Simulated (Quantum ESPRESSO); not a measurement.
## MoTe2: single-point calculation (part 1 of 2)

MoTe2 (P-3m1, 3 atoms in the cell), computed with Kohn-Sham DFT of a periodic cell, PBE, DFT+U, PseudoDojo 0.4 SR PBEsol stringent, spin-polarised (Quantum ESPRESSO 7.5).

The structure was built on a prototype by a generator; it need not be a known phase.

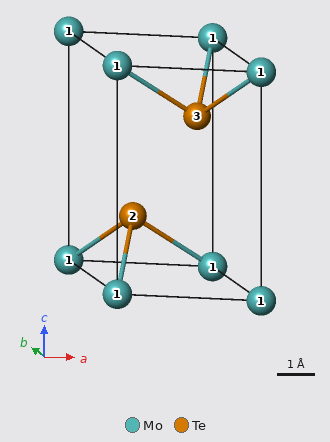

**Figure 1.** The structure (ball-and-stick view of the cell of the calculation, seen slightly off an axis; atoms are numbered from 1 in the order of the input). An atom can appear more than once, as a periodic image.

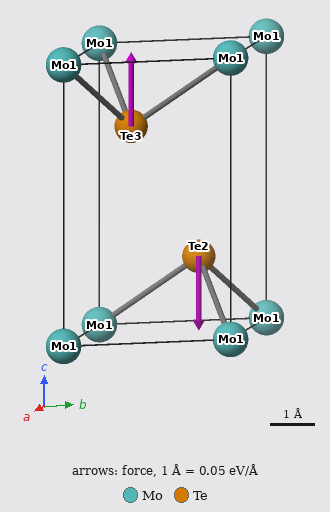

**Figure 2.** Forces on the atoms as pink arrows (ball-and-stick view of the cell of the calculation, seen slightly off an axis; atoms are numbered from 1 in the order of the input). The largest act on Te2, Te3 (0.09 eV/Å). The geometry is not a stationary point of this energy.

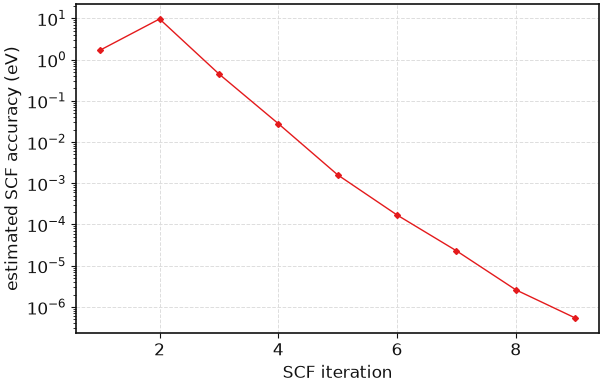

**Figure 3.** Convergence of the self-consistent field: estimated SCF accuracy against the iteration. The field takes 9 iterations in all.

The input and output of the run follow.

## The input
```
&CONTROL
  calculation = 'scf'
  prefix = 'pwscf'
  outdir = './tmp'
  pseudo_dir = './pseudo'
  tprnfor = .true.
  tstress = .true.
  disk_io = 'nowf'
/
&SYSTEM
  ibrav = 0
  nat = 3
  ntyp = 2
  ecutwfc = 90
  nbnd = 45
  input_dft = 'pbe'
  occupations = 'smearing'
  smearing = 'gaussian'
  degauss = 0.00367493
  nspin = 2
  starting_magnetization(1) = 0.1429
  starting_magnetization(2) = 0
/
&ELECTRONS
  conv_thr = 1.2d-07
  electron_maxstep = 100
  mixing_beta = 0.7
  mixing_ndim = 20
/
ATOMIC_SPECIES
Mo    95.9500 Mo.upf
Te   127.6000 Te.upf
CELL_PARAMETERS angstrom
   4.0201319500    0.0000000000    0.0000000000
  -2.0100659700    3.4815363900    0.0000000000
   0.0000000000    0.0000000000    6.4853072000
ATOMIC_POSITIONS crystal
Mo     0.0000000000    0.0000000000    0.0000000000
Te     0.3333333333    0.6666666667    0.2520000000
Te     0.6666666667    0.3333333333    0.7480000000
K_POINTS automatic
5 5 3 0 0 0
HUBBARD {ortho-atomic}
U Mo-4d 3.0
```

Launched with:
```bash
OMP_NUM_THREADS=1 mpirun -n 2 pw.x -nk 2 -in pw.in > pw.out
```

## What the program printed
```
This program is part of the open-source Quantum ESPRESSO suite
     for quantum simulation of materials; please cite
         "P. Giannozzi et al., J. Phys.:Condens. Matter 21 395502 (2009);
         "P. Giannozzi et al., J. Phys.:Condens. Matter 29 465901 (2017);
         "P. Giannozzi et al., J. Chem. Phys. 152 154105 (2020);
          URL
     in publications or presentations arising from this work. More details at

     IMPORTANT: XC functional enforced from input :
     Exchange-correlation= PBE
                           (   1   4   3   4   0   0   0)
     Any further DFT definition will be discarded
     Please, verify this is what you really want

     Message from routine setup:
     using ibrav=0 with symmetry is DISCOURAGED, use correct ibrav instead

     K-points division:     npool     =       2
     Subspace diagonalization in iterative solution of the eigenvalue problem:
     a serial algorithm will be used

     G-vector sticks info
     --------------------
     sticks:   dense  smooth     PW     G-vecs:    dense   smooth      PW
     Sum        1417    1417    397                70575    70575   10347

     Using Slab Decomposition

     bravais-lattice index     =            0
     lattice parameter (alat)  =       7.5969  a.u.
     unit-cell volume          =     612.5456 (a.u.)^3
     number of atoms/cell      =            3
     number of atomic types    =            2
     number of electrons       =        62.00
     number of Kohn-Sham states=           45
     kinetic-energy cutoff     =      90.0000  Ry
     charge density cutoff     =     360.0000  Ry
     scf convergence threshold =      1.2E-07
     mixing beta               =       0.7000
     number of iterations used =           20  plain     mixing
     Exchange-correlation= PBE
                           (   1   4   3   4   0   0   0)
     Hubbard projectors: ortho-atomic
     Hubbard parameters of DFT+U (Dudarev formulation) in eV:
     U(Mo-4d) =  3.0000

     Internal variables: lda_plus_u =T, lda_plus_u_kind = 0

     Internal variables: orbital_resolved =F, hub_pot_fix =F, apply_U = F

     celldm(1)=   7.596948  celldm(2)=   0.000000  celldm(3)=   0.000000
     celldm(4)=   0.000000  celldm(5)=   0.000000  celldm(6)=   0.000000

     crystal axes: (cart. coord. in units of alat)
               a(1) = (   1.000000   0.000000   0.000000 )
               a(2) = (  -0.500000   0.866025   0.000000 )
               a(3) = (   0.000000   0.000000   1.613208 )

     reciprocal axes: (cart. coord. in units 2 pi/alat)
               b(1) = (  1.000000  0.577350 -0.000000 )
               b(2) = (  0.000000  1.154701  0.000000 )
               b(3) = (  0.000000 -0.000000  0.619883 )

     PseudoPot. # 1 for Mo read from file:
     Mo.upf
     Pseudo is Norm-conserving + core correction, Zval = 14.0
     Generated using ONCVPSP code by D. R. Hamann
     Using radial grid of 1640 points,  6 beta functions with:
                l(1) =   0
                l(2) =   0
                l(3) =   1
                l(4) =   1
                l(5) =   2
                l(6) =   2

     PseudoPot. # 2 for Te read from file:
     Te.upf
     Pseudo is Norm-conserving + core correction, Zval = 24.0
     Generated using ONCVPSP code by D. R. Hamann
     Using radial grid of 1294 points,  6 beta functions with:
                l(1) =   0
                l(2) =   0
                l(3) =   1
                l(4) =   1
                l(5) =   2
                l(6) =   2

     atomic species   valence    mass     pseudopotential
     Mo               14.00    95.95000     Mo( 1.00)
     Te               24.00   127.60000     Te( 1.00)

     Starting magnetic structure
     atomic species   magnetization
     Mo              0.143
     Te              0.000

     12 Sym. Ops., with inversion, found

   Cartesian axes

     site n.     atom                  positions (alat units)
         1        Mo     tau(   1) = (   0.0000000   0.0000000   0.0000000  )
         2        Te     tau(   2) = (   0.0000000   0.5773503   0.4065283  )
         3        Te     tau(   3) = (   0.5000000   0.2886751   1.2066792  )

     number of k points=    12  Gaussian smearing, width (Ry)=  0.0037
                       cart. coord. in units 2pi/alat
        k(    1) = (   0.0000000   0.0000000   0.0000000), wk =   0.0133333
        k(    2) = (   0.0000000   0.0000000   0.2066277), wk =   0.0266667
        k(    3) = (   0.0000000   0.2309401   0.0000000), wk =   0.0800000
        k(    4) = (   0.0000000   0.2309401   0.2066277), wk =   0.0800000
        k(    5) = (   0.0000000   0.4618802   0.0000000), wk =   0.0800000
        k(    6) = (   0.0000000   0.4618802   0.2066277), wk =   0.0800000
        k(    7) = (   0.2000000   0.3464102   0.0000000), wk =   0.0800000
        k(    8) = (   0.2000000   0.3464102   0.2066277), wk =   0.1600000
        k(    9) = (   0.2000000   0.5773503   0.0000000), wk =   0.0800000
        k(   10) = (   0.2000000   0.5773503   0.2066277), wk =   0.1600000
        k(   11) = (   0.0000000   0.2309401  -0.2066277), wk =   0.0800000
        k(   12) = (   0.0000000   0.4618802  -0.2066277), wk =   0.0800000

     Dense  grid:    70575 G-vectors     FFT dimensions: (  45,  45,  75)

     Generating pointlists ...
     new r_m :   0.2913 (alat units)  2.2128 (a.u.) for type    1
     new r_m :   0.2913 (alat units)  2.2128 (a.u.) for type    2

     Initial potential from superposition of free atoms

     starting charge      61.9983, renormalised to      62.0000

     STARTING HUBBARD OCCUPATIONS:

     =================== HUBBARD OCCUPATIONS ===================
     ------------------------ ATOM    1 ------------------------
     Tr[ns(  1)] (up, down, total) =   5.00000  0.00000  5.00000
     Atomic magnetic moment for atom   1 =   5.00000
     SPIN  1
     eigenvalues:
       1.000  1.000  1.000  1.000  1.000
     eigenvectors (columns):
       1.000  0.000  0.000  0.000  0.000
       0.000  1.000  0.000  0.000  0.000
       0.000  0.000  1.000  0.000  0.000
       0.000  0.000  0.000  1.000  0.000
       0.000  0.000  0.000  0.000  1.000
     occupation matrix ns (before diag.):
       1.000  0.000  0.000  0.000  0.000
       0.000  1.000  0.000  0.000  0.000
       0.000  0.000  1.000  0.000  0.000
       0.000  0.000  0.000  1.000  0.000
       0.000  0.000  0.000  0.000  1.000
     SPIN  2
     eigenvalues:
       0.000  0.000  0.000  0.000  0.000
     eigenvectors (columns):
       1.000  0.000  0.000  0.000  0.000
       0.000  1.000  0.000  0.000  0.000
       0.000  0.000  1.000  0.000  0.000
       0.000  0.000  0.000  1.000  0.000
       0.000  0.000  0.000  0.000  1.000
     occupation matrix ns (before diag.):
       0.000  0.000  0.000  0.000  0.000
       0.000  0.000  0.000  0.000  0.000
       0.000  0.000  0.000  0.000  0.000
       0.000  0.000  0.000  0.000  0.000
       0.000  0.000  0.000  0.000  0.000

     Number of occupied Hubbard levels =    5.0000

     Atomic wfc used for Hubbard projectors are orthogonalized

     Starting wfcs are   36 randomized atomic wfcs +    9 random wfcs

     Self-consistent Calculation

     iteration #  1     ecut=    90.00 Ry     beta= 0.70
     Davidson diagonalization with overlap
     ethr =  1.00E-02,  avg # of iterations =  6.2

     =================== HUBBARD OCCUPATIONS ===================
     ------------------------ ATOM    1 ------------------------
     Tr[ns(  1)] (up, down, total) =   3.89505  0.84889  4.74394
     Atomic magnetic moment for atom   1 =   3.04616
     SPIN  1
     eigenvalues:
       0.616  0.616  0.884  0.884  0.896
     eigenvectors (columns):
       0.000  0.000  0.000  0.000 -1.000
      -0.816  0.252  0.156 -0.496  0.000
      -0.252 -0.816  0.496  0.156  0.000
      -0.154 -0.497 -0.815 -0.256 -0.000
      -0.497  0.154 -0.256  0.815 -0.000
     occupation matrix ns (before diag.):
       0.896  0.000 -0.000  0.000  0.000
       0.000  0.688  0.000 -0.000 -0.119
      -0.000  0.000  0.688 -0.119  0.000
       0.000 -0.000 -0.119  0.811 -0.000
       0.000 -0.119  0.000 -0.000  0.811
     SPIN  2
     eigenvalues:
       0.096  0.100  0.100  0.276  0.276
     eigenvectors (columns):
       1.000 -0.000  0.000 -0.000  0.000
       0.000  0.202 -0.544 -0.744 -0.332
       0.000  0.544  0.202 -0.332  0.744
      -0.000 -0.764 -0.283 -0.237  0.530
      -0.000 -0.283  0.764 -0.530 -0.237
     occupation matrix ns (before diag.):
       0.096  0.000  0.000  0.000  0.000
       0.000  0.217  0.000 -0.000  0.083
       0.000  0.000  0.217  0.083  0.000
       0.000 -0.000  0.083  0.160 -0.000
       0.000  0.083  0.000 -0.000  0.160

     Number of occupied Hubbard levels =    4.7439

     Threshold (ethr) on eigenvalues was too large:
     Diagonalizing with lowered threshold

     Davidson diagonalization with overlap
     ethr =  2.06E-04,  avg # of iterations =  2.8

     total energy              =   -1265.28258833 Ry
     estimated scf accuracy    <       0.12796336 Ry

     total magnetization       =     2.27 Bohr mag/cell
     absolute magnetization    =     3.50 Bohr mag/cell

     iteration #  2     ecut=    90.00 Ry     beta= 0.70
     Davidson diagonalization with overlap
     ethr =  2.06E-04,  avg # of iterations =  2.9

     total energy              =   -1265.23687374 Ry
     estimated scf accuracy    <       0.71368966 Ry

     total magnetization       =     2.51 Bohr mag/cell
     absolute magnetization    =     3.42 Bohr mag/cell

     iteration #  3     ecut=    90.00 Ry     beta= 0.70
     Davidson diagonalization with overlap
     ethr =  2.06E-04,  avg # of iterations =  2.2

     total energy              =   -1265.35107230 Ry
     estimated scf accuracy    <       0.03280061 Ry

     total magnetization       =     2.31 Bohr mag/cell
     absolute magnetization    =     3.50 Bohr mag/cell

     iteration #  4     ecut=    90.00 Ry     beta= 0.70
     Davidson diagonalization with overlap
     ethr =  5.29E-05,  avg # of iterations =  2.0

     total energy              =   -1265.35915576 Ry
     estimated scf accuracy    <       0.00208704 Ry

     total magnetization       =     2.35 Bohr mag/cell
     absolute magnetization    =     3.54 Bohr mag/cell

     iteration #  5     ecut=    90.00 Ry     beta= 0.70
     Davidson diagonalization with overlap
     ethr =  3.37E-06,  avg # of iterations =  4.0

     total energy              =   -1265.36006077 Ry
     estimated scf accuracy    <       0.00011917 Ry

     total magnetization       =     2.35 Bohr mag/cell
     absolute magnetization    =     3.58 Bohr mag/cell

     iteration #  6     ecut=    90.00 Ry     beta= 0.70
     Davidson diagonalization with overlap
     ethr =  1.92E-07,  avg # of iterations =  2.0

     total energy              =   -1265.36011886 Ry
     estimated scf accuracy    <       0.00001230 Ry

     total magnetization       =     2.35 Bohr mag/cell
     absolute magnetization    =     3.59 Bohr mag/cell

     iteration #  7     ecut=    90.00 Ry     beta= 0.70
     Davidson diagonalization with overlap
     ethr =  1.98E-08,  avg # of iterations =  2.0

     total energy              =   -1265.36012554 Ry
     estimated scf accuracy    <       0.00000166 Ry

     total magnetization       =     2.35 Bohr mag/cell
     absolute magnetization    =     3.59 Bohr mag/cell

     iteration #  8     ecut=    90.00 Ry     beta= 0.70
     Davidson diagonalization with overlap
     ethr =  2.68E-09,  avg # of iterations =  2.0

     total energy              =   -1265.36012660 Ry
     estimated scf accuracy    <       0.00000019 Ry

     total magnetization       =     2.35 Bohr mag/cell
     absolute magnetization    =     3.58 Bohr mag/cell

     iteration #  9     ecut=    90.00 Ry     beta= 0.70
     Davidson diagonalization with overlap
     ethr =  3.08E-10,  avg # of iterations =  2.0

     Magnetic moment per site  (integrated on atomic sphere of radius R)
     atom   1 (R=0.291)  charge= 11.8398  magn=  2.4271
     atom   2 (R=0.291)  charge= 21.4420  magn= -0.2127
     atom   3 (R=0.291)  charge= 21.4420  magn= -0.2127

     End of self-consistent calculation
```

Cost: the PBE+U single point behind this (3 atoms in its input) took 71 s of wall time on 2 MPI ranks of Arm Neoverse V2. The host was shared with other jobs, which can slow a run.
